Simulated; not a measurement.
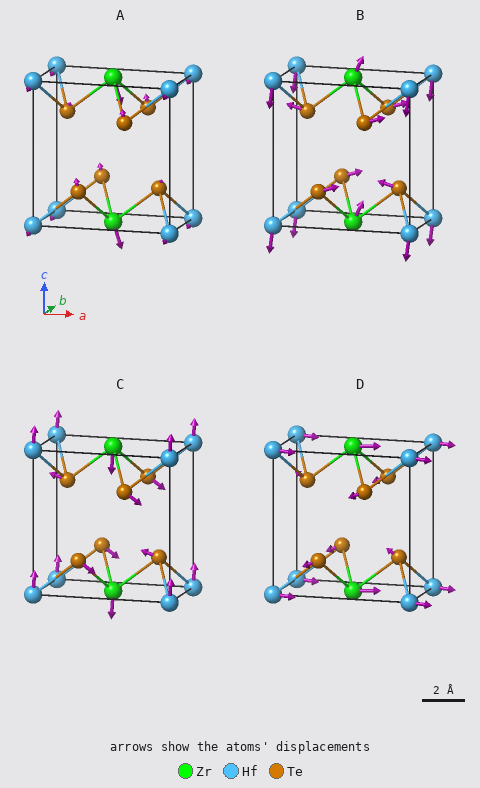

Four optical modes of solid HfZrTe₄ (a generated structure) at the zone centre, in no order. The purple arrows give the relative displacements of the atoms. A ball-and-stick model of the cell of the calculation, seen slightly off an axis.

These are results of DFT PBE, scalar-relativistic, plane waves, PAW, not measurements. (plane-wave cutoff 420 eV; k-point mesh 6 × 10 × 6; occupations fermi dirac; smearing width 0.15 eV; no spin polarisation)

The frequencies depend somewhat on the k-mesh and the smearing.

**Order them from the lowest to the highest frequency (imaginary ones first).**

C (61 cm⁻¹), D (102 cm⁻¹), B (140 cm⁻¹), A (196 cm⁻¹). C, B_u: It mainly bends the Te–Zr, Hf–Te bonds; the kinetic energy is shared as Te 53 %, Hf 27 %, Zr 20 %. D, B_u: The kinetic energy is shared as Te 40 %, Hf 31 %, Zr 29 %. B, B_u: Of the bonds it mainly stretches Hf–Te, some lengthening while others shorten; the kinetic energy is shared as Te 56 %, Hf 33 %, Zr 11 %. A, B_u: The kinetic energy is shared as Zr 63 %, Te 28 %, Hf 9 %. The crystal is metallic in this run.

Limits of the set-up: without a dispersion correction the spacing of layers or molecules that only dispersion holds together is unreliable.

Timing: the PBE phonon run behind this took 21 min of wall time on 4 threads of Arm Neoverse V2, with a peak memory of 4 GiB. Launch command: `dft run input.yaml --threads 4 --pin off --max-ram 8192MiB --backend cpu --events-out ev --progress --plain --runs-dir out`. The host was shared with other jobs. The program was a development build.
